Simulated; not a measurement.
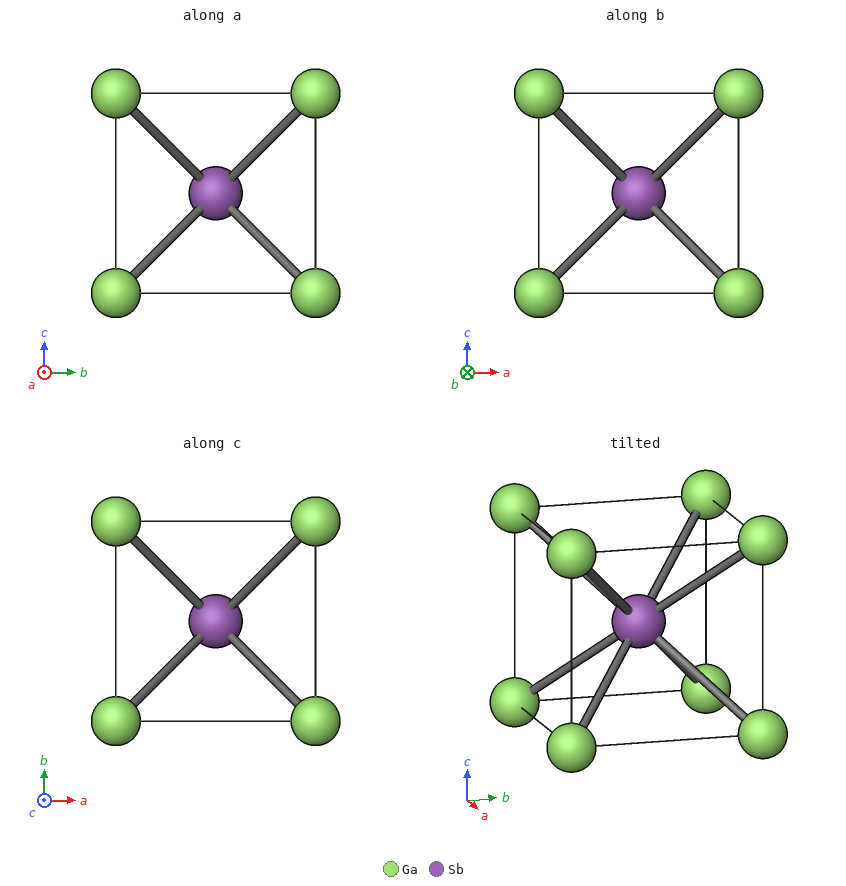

A ball-and-stick rendering, viewed along the a axis, along the b axis, along the c axis and slightly off an axis. The frame is the conventional unit cell; atoms at its boundary are shown with their periodic copies.

Lattice parameters: a = 3.625 Å, b = 3.625 Å, c = 3.625 Å, α = 90.00°, β = 90.00°, γ = 90.00°. Put a along x and b in the xy plane.

Convert the drawing into a POSCAR file.

```
Ga Sb
1.0
     3.625    0.000    0.000
     0.000    3.625    0.000
     0.000    0.000    3.625
Ga Sb
1 1
Direct
  0.0000 0.0000 0.0000
  0.5000 0.5000 0.5000
```

The model was built from a structure type filled with these elements by a generator (whether the compound takes this form wasn't checked). The final geometry of a relaxation with the program, DFT, PBE, plane waves, PAW is shown.

Cost: the PBE relaxation behind this (2 atoms in its input) took 6.2 s on 2 threads of Arm Neoverse V1, with a peak memory of 0.34 GiB. The host was shared, and the program was a development build.
